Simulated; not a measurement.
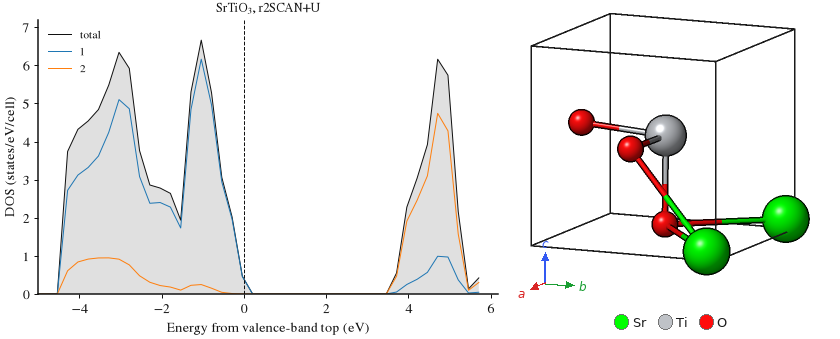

Density of states, beside the structure. Energies are counted from the top of the valence band. The partial curves are projected on Löwdin-orthogonalised atomic shells.

The material is SrTiO3, space group P1 (No. 1), 5 atoms in the cell; a = 3.92 Å, b = 3.99 Å, c = 3.91 Å, α = 90.07°, β = 91.09°, γ = 90.59°.

Level of theory: DFT with r2SCAN, PAW plane waves, Ueff = 2.51 eV on Ti d, spin-polarised, 5×5×5 k mesh, 500 eV cutoff.

### The numbered curves are projections. Which is which? The candidates: O 2p, Ti 3d.

1 is O 2p; 2 is Ti 3d.

### Metal or insulator, going by the density of states?

There is a gap; over the k points computed it is 3.67 eV.

The atoms aren't at rest in this cell (largest force 3.1 eV/Å), so the relaxed material can differ. The run started without moments. The cell is at 8 GPa in this functional.

Cost: the run behind this (5 atoms in its input) took 51 s of wall time on one thread (processor not recorded). The program was a development build.
